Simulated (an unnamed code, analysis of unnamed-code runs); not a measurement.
# V_O under the (100) surface of TiO2: energy against depth

How does the energy of V_O change with depth under the (100) face of TiO2? Model: a cell of 96 host atoms with 1 O taken out, a symmetric slab with vacuum.

Calculated with the unnamed code; plane-wave PAW DFT, PBEsol and LDA; a slab with vacuum, neutral defects.

## (1) Starting point

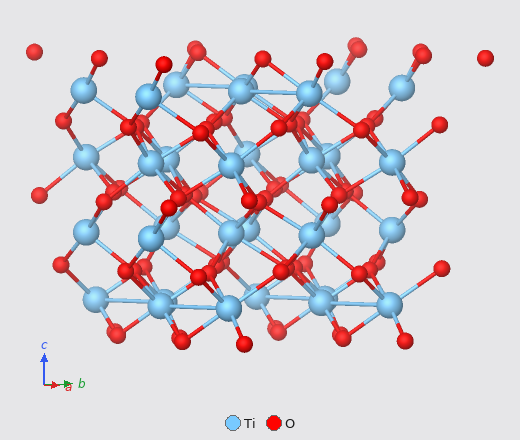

Start, viewed from the side, with the c axis up; titanium blue, oxygen red. Bonds to atoms that aren't drawn are left out. Some periodic images of atoms are drawn too.

The cell holds 95 atoms: 32 Ti and 63 O. Its edges and angles: a = 9.818 Å, b = 11.039 Å, c = 22.000 Å, α = 90.0°, β = 90.0°, γ = 90.0°. It derives from TiO2 (space group Pbcn), repeated 2×2×1. Vacuum lies along c. Nearest the centre at fractional (0.536, 0.545, 0.700): Ti30 at 1.77 Å, Ti56 at 1.87 Å, O23 at 2.54 Å, O22 at 2.66 Å, O70 at 2.66 Å, O90 at 2.71 Å, O41 at 2.83 Å, Ti78 at 3.66 Å.

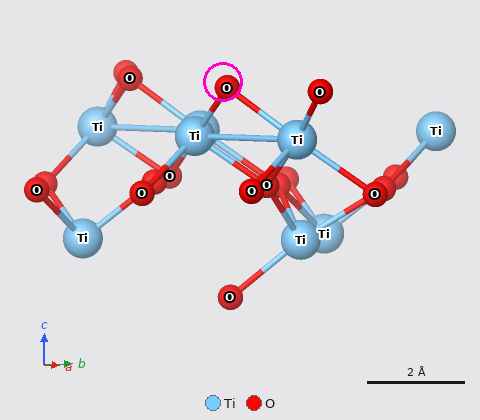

The atoms within 5 Å of the centre. A ring marks the centre wherever it is empty.

The cell's shortest repeat is 9.8 Å.

## (2) The clean slab

The slab is cut stoichiometric, symmetric and without a dipole, at the in-plane lattice of the database's bulk structure, and all its atoms relax. Miller indices refer to pymatgen's conventional standard cell, whose axes can be ordered otherwise than in the space-group symbol.

The input, slab/input.yaml:

```yaml
crystal:
  lattice:
    - [4.909197, 0.0, 0.0]
    - [0.0, 5.519619, 0.0]
    - [0.0, 0.0, 22.0]
  atoms:
    - { symbol: Ti, position: [0.25, 0.3270091, 0.3450449] }
    - { symbol: Ti, position: [0.75, 0.1729909, 0.4483483] }
    - { symbol: Ti, position: [0.75, 0.6729909, 0.3450449] }
    - { symbol: Ti, position: [0.25, 0.8270091, 0.4483483] }
    - { symbol: Ti, position: [0.25, 0.3270091, 0.5516517] }
    - { symbol: Ti, position: [0.75, 0.1729909, 0.6549551] }
    - { symbol: Ti, position: [0.75, 0.6729909, 0.5516517] }
    - { symbol: Ti, position: [0.25, 0.8270091, 0.6549551] }
    - { symbol: O, position: [0.9186491, 0.3817246, 0.3922648] }
    - { symbol: O, position: [0.0813509, 0.1182754, 0.4955682] }
    - { symbol: O, position: [0.4186491, 0.1182754, 0.4011284] }
    - { symbol: O, position: [0.5813509, 0.3817246, 0.297825] }
    - { symbol: O, position: [0.4186491, 0.6182754, 0.3922648] }
    - { symbol: O, position: [0.5813509, 0.8817246, 0.4955682] }
    - { symbol: O, position: [0.9186491, 0.8817246, 0.4011284] }
    - { symbol: O, position: [0.0813509, 0.6182754, 0.297825] }
    - { symbol: O, position: [0.9186491, 0.3817246, 0.5988716] }
    - { symbol: O, position: [0.0813509, 0.1182754, 0.702175] }
    - { symbol: O, position: [0.4186491, 0.1182754, 0.6077352] }
    - { symbol: O, position: [0.5813509, 0.3817246, 0.5044318] }
    - { symbol: O, position: [0.4186491, 0.6182754, 0.5988716] }
    - { symbol: O, position: [0.5813509, 0.8817246, 0.702175] }
    - { symbol: O, position: [0.9186491, 0.8817246, 0.6077352] }
    - { symbol: O, position: [0.0813509, 0.6182754, 0.5044318] }
basis:
  ecutwfc: 420
  xc_grid: 2
hamiltonian:
  xc: pbesol
  pseudopotentials: { kind: paw, paw: { folder: soft_1 }, xc_functional: pbe }
kpoints:
  mp_grid: { grid: [4, 4, 1] }
scf:
  occupations: { method: fermi_dirac, width: 0.01 }
  max_iter: 100
relax:
  f_tol: 0.01
  max_steps: 100
  random_displacement: { amplitude: 0.03, seed: 1340 }
output:
  forces: true
  eigenvalues: true
```

The run is started by

```sh
$ dft run input.yaml --threads 32 --pin off --max-ram 84787MiB --backend cuda --events-out ev --progress --plain --runs-dir out --max-vram 78GiB
```

Numbers of over 12 decimals in the logs are rounded to 6 here.

Output:

```text
[...]
Engine: dft, aarch64-unknown-linux-gnu
[...]
Pseudopotential: Ti, paw, valence charge 12, recommended cutoff 420 eV (normal), soft_1/Ti.paw
Pseudopotential: O, paw, valence charge 6, recommended cutoff 420 eV (normal), soft_1/O.paw
Functional definition: PBEsol
[...]
Crystal: 24 atoms, lattice volume = 596.132 Å³
Basis set: ecut = 420 eV, 11643 PW (Γ), exchange–correlation on 72×80×300 points (8 copies of the dense FFT grid, shifted against one another)
Bands: 120, of which v1, the nominal top of the filled ones, is band 96 counted from 1 (95 counted from 0)
[...]
k-points: 10 of 16 (time reversal used)
[...]
Functional: x = pbesol(κ = 0.804, μ = 0.123457), c = pbesol(β = 0.046)
[...]
SCF iter  15: F=-28790.093117 eV  HF=-28790.093115 eV  |F-HF|=2.73e-6  |Δ(HF+E_count)|=   5.06e-6  Δρ=1.53e-5  dr2=7.99e-7  ethr=1.30e-9  ⟨swp⟩=13.3  Hψ=6905  notcnv=0
SCF 1 converged in 15 iterations: F = -28790.093117 eV  dr2 = 7.99e-7
[...]
relax step   1: F+E_penalty+E_count = -28790.09311742 eV  Δ(F+E_penalty+E_count) = +0.000e0 eV  max|allowed force component| = 4.250e0 eV/Å  Δτ_max = 0.0000 Å  (15 SCF iters, dr2 threshold 2.50e-6 eV, [...]
[...]
SCF 2 converged in 8 iterations: F = -28792.880032 eV  dr2 = 2.12e-5
[...]
SCF 8 converged in 7 iterations: F = -28794.454559 eV  dr2 = 1.34e-8
relax step   8: F+E_penalty+E_count = -28794.45455903 eV  Δ(F+E_penalty+E_count) = -1.337e-4 eV  max|allowed force component| = 4.777e-3 eV/Å  Δτ_max = 0.0030 Å  (7 SCF iters, accepted)
SCF converged after 7 iterations
[...]
--- Relaxed structure (8 steps of the walk, 8 accepted, 0 SCFs on fresh bases) ---
[...]
```

The job ended after 7.1 s (1 × NVIDIA GB200 with 32 threads of Arm Neoverse V2, shared host; peak memory 1.3 GiB).

Relaxation path:

```csv
step,energy less that of the first step (eV),largest force component (eV/Å)
1,0.0000,4.2504
2,-2.7869,2.5350
3,-4.2003,0.7796
4,-4.2202,1.2741
5,-4.3537,0.0908
6,-4.3599,0.0422
7,-4.3613,0.0124
8,-4.3614,0.0048
```

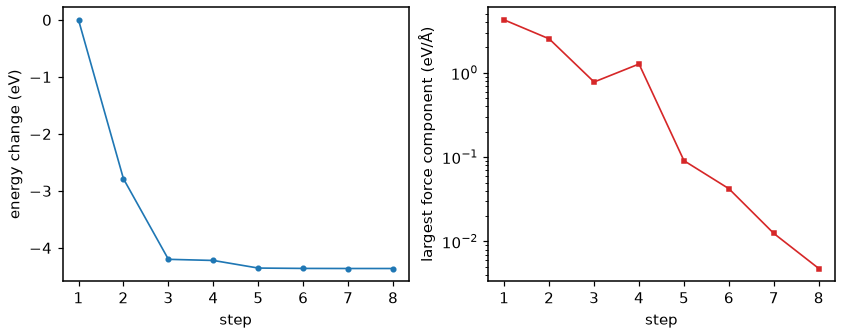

Energy and largest force along the relaxation.

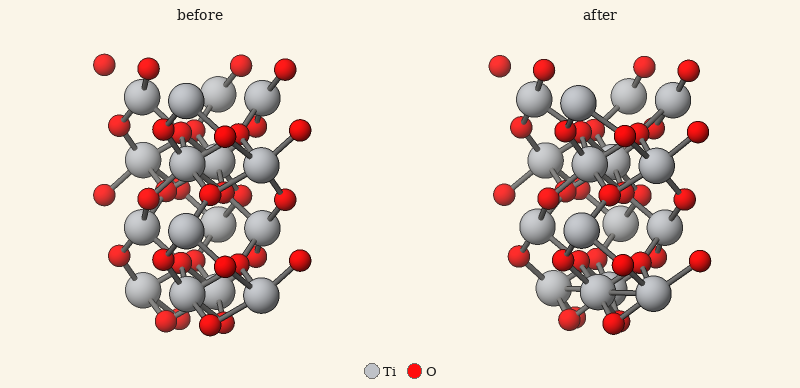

Before and after, at one scale. Bonds to atoms that aren't drawn are left out.

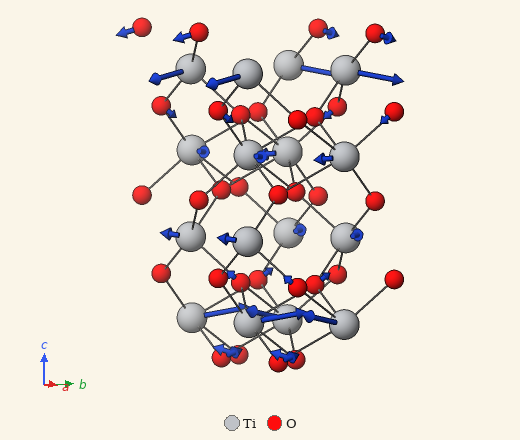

Displacements in the relaxation from the typed sites, exaggerated, the mean shift taken out; the longest in the cell stands for 0.39 Å. Bonds to atoms that aren't drawn are left out. 2×1×1 cells are drawn.

The atoms that moved most (Å, from the sites as typed, ahead of the random displacement, the mean shift of all atoms taken out):

```csv
atom,dx,dy,dz,length
Ti1,0.170,0.340,0.071,0.387
Ti6,0.169,-0.340,-0.071,0.387
Ti3,0.169,-0.340,0.071,0.387
Ti8,0.169,0.340,-0.071,0.387
Ti4,-0.106,0.131,0.019,0.169
Ti5,-0.106,0.131,-0.019,0.169
Ti7,-0.106,-0.130,-0.019,0.169
Ti2,-0.106,-0.130,0.019,0.169
```

The relaxed structure:

```xyz
24
Lattice="4.9092 0.0000 0.0000 0.0000 5.5196 0.0000 0.0000 0.0000 22.0000" Properties=species:S:1:pos:R:3
Ti    1.3979    2.1395    7.6634
Ti    3.5768    0.8188    9.8834
Ti    3.8525    3.3688    7.6634
Ti    1.1221    4.6897    9.8835
Ti    1.1221    1.9298   12.1187
Ti    3.8524    0.6089   14.3386
Ti    3.5768    3.5786   12.1183
Ti    1.3978    4.8992   14.3386
O     4.5208    2.0240    8.6905
O     0.3839    0.6560   10.9132
O     2.0472    0.6432    8.8063
O     2.8081    2.2463    6.6000
O     2.0661    3.4843    8.6904
O     2.8385    4.8523   10.9133
O     4.5018    4.8651    8.8064
O     0.3534    3.2621    6.6000
O     4.5017    2.1052   13.1957
O     0.3534    0.5021   15.4020
O     2.0660    0.7243   13.3115
O     2.8384    2.0924   11.0887
O     2.0471    3.4029   13.1955
O     2.8080    5.0059   15.4019
O     4.5206    4.7838   13.3114
O     0.3838    3.4158   11.0886
```

With the common shift taken out, atoms move by up to 0.39 Å from the bulk-cut sites, and by up to 0.07 Å along the normal.

On a dense mesh the slab's energy differs by under 1 meV an atom, so the sampling is kept; the layers are compared at one sampling, where most of this error should cancel, which was not tested.

## (3) Does the supercell reconstruct?

The clean supercell is relaxed from displaced atoms, since a reconstruction that only the larger cell allows would otherwise be counted to the defect.

The input, pristine.relax/input.yaml:

```yaml
crystal:
  lattice:
    - [9.818394, 0.0, 0.0]
    - [0.0, 11.039238, 0.0]
    - [0.0, 0.0, 22.0]
  atoms:
    - { symbol: Ti, position: [0.14237784, 0.19381197, 0.34833852] }
    - { symbol: Ti, position: [0.3642953, 0.07417414, 0.44924494] }
    - { symbol: Ti, position: [0.39237293, 0.30517028, 0.34833808] }
    - { symbol: Ti, position: [0.11428432, 0.42481767, 0.44925005] }
[... 86 atom lines left out ...]
    - { symbol: O, position: [0.71042629, 0.56561493, 0.60507003] }
    - { symbol: O, position: [0.78909244, 0.68954568, 0.50403169] }
    - { symbol: O, position: [0.70849487, 0.80825819, 0.5997967] }
    - { symbol: O, position: [0.7859936, 0.95346175, 0.70008836] }
    - { symbol: O, position: [0.96042499, 0.9333466, 0.60506474] }
    - { symbol: O, position: [0.53908875, 0.80941934, 0.50402924] }
basis:
  ecutwfc: 420
  xc_grid: 2
hamiltonian:
  xc: pbesol
  pseudopotentials: { kind: paw, paw: { folder: soft_1 }, xc_functional: pbe }
kpoints:
  mp_grid: { grid: [2, 2, 1] }
scf:
  occupations: { method: fermi_dirac, width: 0.01 }
  max_iter: 80
output:
  forces: true
relax:
  f_tol: 0.015
  max_steps: 80
  random_displacement: { amplitude: 0.05, seed: 1349 }
```

Output:

```text
[...]
Crystal: 96 atoms, lattice volume = 2384.527 Å³
Basis set: ecut = 420 eV, 46709 PW (Γ), exchange–correlation on 144×150×300 points (8 copies of the dense FFT grid, shifted against one another)
Bands: 480, of which v1, the nominal top of the filled ones, is band 384 counted from 1 (383 counted from 0)
[...]
k-points: 4
[...]
SCF iter  14: F=-115175.922959 eV  HF=-115175.922954 eV  |F-HF|=4.27e-6  |Δ(HF+E_count)|=   1.40e-5  Δρ=1.05e-5  dr2=1.99e-6  ethr=7.32e-10  ⟨swp⟩=4.0  Hψ=4686  notcnv=0
SCF 1 converged in 14 iterations: F = -115175.922959 eV  dr2 = 1.99e-6
[...]
relax step   1: F+E_penalty+E_count = -115175.92295862 eV  Δ(F+E_penalty+E_count) = +0.000e0 eV  max|allowed force component| = 3.527e0 eV/Å  Δτ_max = 0.0000 Å  (14 SCF iters, dr2 threshold 5.63e-6 eV [...]
[...]
SCF 2 converged in 7 iterations: F = -115177.336883 eV  dr2 = 4.23e-5
[...]
SCF 5 converged in 9 iterations: F = -115177.818141 eV  dr2 = 1.34e-8
[...]
relax step   5: F+E_penalty+E_count = -115177.81814118 eV  Δ(F+E_penalty+E_count) = -2.433e-3 eV  max|allowed force component| = 1.014e-2 eV/Å  Δτ_max = 0.0100 Å  (9 SCF iters, accepted)
[...]
SCF converged after 9 iterations
[...]
```

It took 7.7 s on 1 × NVIDIA GB200 with 32 threads; peak memory 1.9 GiB; 32 s of CPU time.

Atoms end at most 0.00 Å from the small cell's positions, so the small cell's structure is at least a local minimum.

## (4) The defect, layer by layer

Each layer's defect is relaxed from random displacements, at more than one total moment, because the electrons or holes left behind may pair or not. Layer 1 is shown in full.

The input, layer1_M0.relax/input.yaml:

```yaml
crystal:
  lattice:
    - [9.818394, 0.0, 0.0]
    - [0.0, 11.039238, 0.0]
    - [0.0, 0.0, 22.0]
  atoms:
    - { symbol: Ti, position: [0.14237649, 0.19378881, 0.34837073] }
    - { symbol: Ti, position: [0.36436168, 0.07410625, 0.44930209] }
[... 3 atom lines left out ...]
    - { symbol: Ti, position: [0.39233676, 0.05518256, 0.65177402] }
    - { symbol: Ti, position: [0.36417596, 0.32418699, 0.55084096] }
    - { symbol: Ti, position: [0.14242979, 0.44385148, 0.65177502] }
[... 5 atom lines left out ...]
    - { symbol: O, position: [0.28905212, 0.43954461, 0.49602922] }
[... 2 atom lines left out ...]
    - { symbol: O, position: [0.4585057, 0.19063919, 0.59977937] }
[... 2 atom lines left out ...]
    - { symbol: O, position: [0.28904108, 0.18952284, 0.50407143] }
    - { symbol: O, position: [0.20853606, 0.30823561, 0.59981799] }
    - { symbol: O, position: [0.28612527, 0.45337389, 0.70007055] }
    - { symbol: O, position: [0.46052912, 0.43329286, 0.60504883] }
[... 2 atom lines left out ...]
    - { symbol: Ti, position: [0.36422271, 0.57415788, 0.44918467] }
[... 2 atom lines left out ...]
    - { symbol: Ti, position: [0.1143565, 0.67484839, 0.55080007] }
    - { symbol: Ti, position: [0.39245653, 0.55510363, 0.65170522] }
    - { symbol: Ti, position: [0.36429162, 0.82414793, 0.55082734] }
    - { symbol: Ti, position: [0.14237947, 0.94369442, 0.65183056] }
[... 8 atom lines left out ...]
    - { symbol: O, position: [0.45857022, 0.69066925, 0.59977133] }
    - { symbol: O, position: [0.03611882, 0.54566517, 0.70006081] }
    - { symbol: O, position: [0.21049066, 0.565568, 0.60503952] }
    - { symbol: O, position: [0.28910013, 0.68955893, 0.50403146] }
    - { symbol: O, position: [0.20858999, 0.80824398, 0.59982708] }
    - { symbol: O, position: [0.28604814, 0.95343706, 0.70012476] }
    - { symbol: O, position: [0.46036867, 0.93335398, 0.60509393] }
[... 4 atom lines left out ...]
    - { symbol: Ti, position: [0.61426475, 0.42472728, 0.44929874] }
    - { symbol: Ti, position: [0.61429694, 0.17475939, 0.55088338] }
[... 1 atom line left out ...]
    - { symbol: Ti, position: [0.86428625, 0.32421283, 0.55089106] }
    - { symbol: Ti, position: [0.64249438, 0.44387634, 0.65178419] }
[... 5 atom lines left out ...]
    - { symbol: O, position: [0.78907045, 0.43959876, 0.49609034] }
[... 2 atom lines left out ...]
    - { symbol: O, position: [0.95849527, 0.19070281, 0.59985415] }
    - { symbol: O, position: [0.5360624, 0.04562233, 0.70005098] }
    - { symbol: O, position: [0.71051395, 0.06553247, 0.60502936] }
[... 1 atom line left out ...]
    - { symbol: O, position: [0.70851779, 0.30823104, 0.59983592] }
    - { symbol: O, position: [0.78611876, 0.45359473, 0.70011093] }
    - { symbol: O, position: [0.96049127, 0.43342945, 0.60506365] }
    - { symbol: O, position: [0.53908224, 0.30943155, 0.50404922] }
[... 4 atom lines left out ...]
    - { symbol: Ti, position: [0.61431745, 0.67475748, 0.55080798] }
    - { symbol: Ti, position: [0.8924579, 0.55529114, 0.65172896] }
    - { symbol: Ti, position: [0.86435577, 0.82416067, 0.55084325] }
    - { symbol: Ti, position: [0.64233707, 0.94378386, 0.65173902] }
[... 1 atom line left out ...]
    - { symbol: O, position: [0.53912337, 0.55950372, 0.49600104] }
[... 6 atom lines left out ...]
    - { symbol: O, position: [0.95852875, 0.69080544, 0.59978936] }
    - { symbol: O, position: [0.71051775, 0.56568185, 0.60507505] }
    - { symbol: O, position: [0.7891247, 0.68961498, 0.50401284] }
    - { symbol: O, position: [0.70851095, 0.8082914, 0.59976451] }
    - { symbol: O, position: [0.78594972, 0.95337484, 0.70009487] }
    - { symbol: O, position: [0.9604972, 0.9333893, 0.60506968] }
    - { symbol: O, position: [0.53908506, 0.80946771, 0.50403894] }
basis:
  ecutwfc: 420
  xc_grid: 2
hamiltonian:
  xc: pbesol
  pseudopotentials: { kind: paw, paw: { folder: soft_1 }, xc_functional: pbe }
kpoints:
  mp_grid: { grid: [2, 2, 1] }
scf:
  occupations: { method: fermi_dirac, width: 0.01 }
  max_iter: 100
output:
  forces: true
relax:
  f_tol: 0.03
  max_steps: 90
  random_displacement: { amplitude: 0.05, seed: 1341 }
```

Output:

```text
[... repeated set-up lines and file paths are left out, and long positions are rounded to six places ...]
[...]
Crystal: 95 atoms, lattice volume = 2384.527 Å³
Basis set: ecut = 420 eV, 46709 PW (Γ), exchange–correlation on 144×150×300 points (8 copies of the dense FFT grid, shifted against one another)
Bands: 476, of which v1, the nominal top of the filled ones, is band 381 counted from 1 (380 counted from 0)
[...]
k-points: 4
[...]
SCF 1 converged in 14 iterations: F = -114612.468096 eV  dr2 = 2.20e-5
[...]
relax step   1: F+E_penalty+E_count = -114612.46809647 eV  Δ(F+E_penalty+E_count) = +0.000e0 eV  max|allowed force component| = 2.560e0 eV/Å  Δτ_max = 0.0000 Å  (14 SCF iters, dr2 threshold 2.25e-5 eV [...]
[...]
relax step   9: F+E_penalty+E_count = -114615.15255081 eV  Δ(F+E_penalty+E_count) = +7.282e-2 eV  max|allowed force component| = 3.889e-1 eV/Å  Δτ_max = 0.2000 Å  (14 SCF iters, dr2 threshold 3.27e-5  [...]
[...]
relax step  13: F+E_penalty+E_count = -114615.25944389 eV  Δ(F+E_penalty+E_count) = -1.360e-3 eV  max|allowed force component| = 1.810e-2 eV/Å  Δτ_max = 0.0085 Å  (19 SCF iters, accepted)
[...]
```

Wall time 27 s (1 × NVIDIA GB200 with 32 threads); peak memory 1.9 GiB.

Relaxation path:

```csv
step,energy less that of the first step (eV),largest force component (eV/Å)
1,0.0000,2.5602
2,-1.5003,1.3439
3,-2.0646,0.6745
4,-2.2988,0.4507
5,-2.3447,0.7404
6,-2.5350,0.5586
7,-2.6893,0.4876
8,-2.7573,0.2969
9,-2.6845,0.3889
10,-2.7869,0.1286
11,-2.7900,0.0570
12,-2.7887,0.0661
13,-2.7913,0.0181
```

Relaxation steps 9, 12 were tried and not accepted.

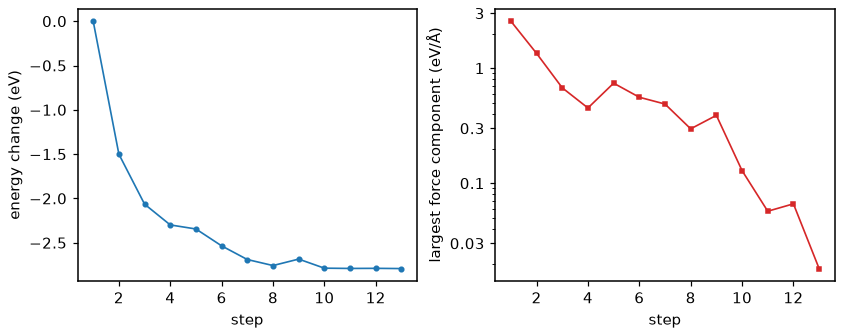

Energy and largest force along the relaxation.

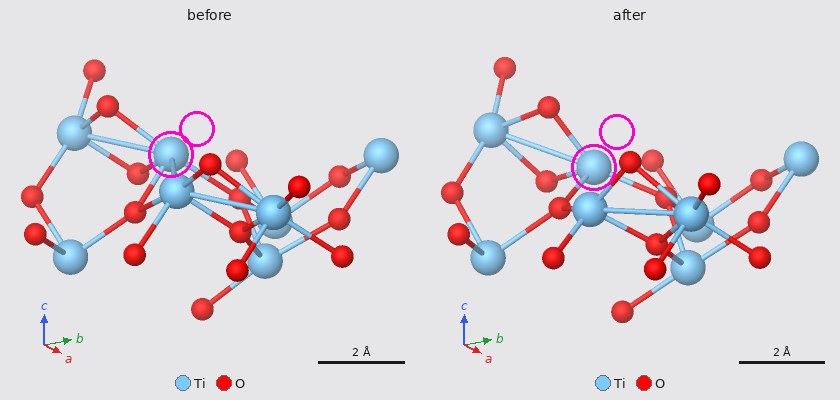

Before and after: the atoms that start within 5 Å of the centre. Ti30, which moves most, is ringed if it is among them. A ring with no atom in it marks the empty centre.

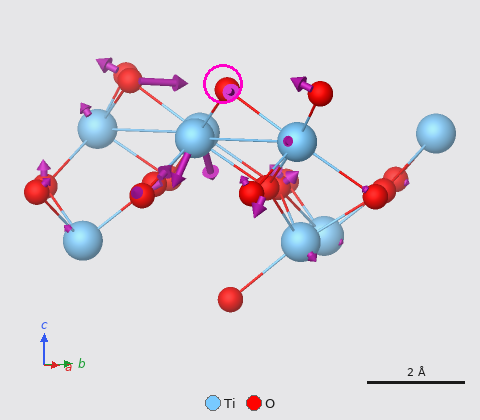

Displacements in the relaxation from the typed sites near the centre, exaggerated, the mean shift taken out; the longest in the cell stands for 0.65 Å. A ring marks the centre wherever it is empty.

The atoms that moved most (Å, from the sites as typed, ahead of the random displacement, the mean shift of all atoms taken out):

```csv
atom,dx,dy,dz,length
Ti30,-0.397,0.299,-0.414,0.647
O22,0.008,0.553,-0.037,0.554
O70,-0.462,0.257,-0.049,0.531
Ti56,-0.043,-0.158,-0.365,0.400
O43,-0.210,-0.192,-0.147,0.320
O42,-0.181,-0.166,0.114,0.270
O90,0.012,-0.107,-0.220,0.245
O23,-0.070,0.161,0.130,0.219
```

Neighbours of the ideal centre at the end:

```csv
atom,distance (Å)
O70,2.132
Ti56,2.161
Ti30,2.369
O23,2.377
O22,2.489
O41,2.763
O90,2.885
Ti78,3.559
```

All relaxations:

```csv
layer,depth (Å),moment (μB),outcome,structures computed,largest displacement from the input (Å),time
1,0.00,0,converged,13,0.65,27 s
1,0.00,2,converged,21,0.65,88 s
2,2.09,0,converged,15,0.38,25 s
2,2.09,2,converged,8,0.38,30 s
3,4.31,0,converged,13,0.50,27 s
3,4.31,2,converged,11,0.51,41 s
```

The relaxation ends 29 meV an atom lower than the displaced start, with a largest force component of 0.018 eV/Å.

(Continued in part 2 of 2.)

[Logs are printed without paths, hosts, clocks, repeated set-up lines and the standing remarks that a program may print on its own settings, such as how far it seeks lower states.]

[Hosts, paths, dates, database ids (printed as entryN), source tags and the programs' standing remarks are cut or masked in the printed files.]

[Maps of the electrostatic potential energy from the unnamed code leave out the sawtooth potential of an applied field or a dipole correction, so their vacuum need not be flat.]
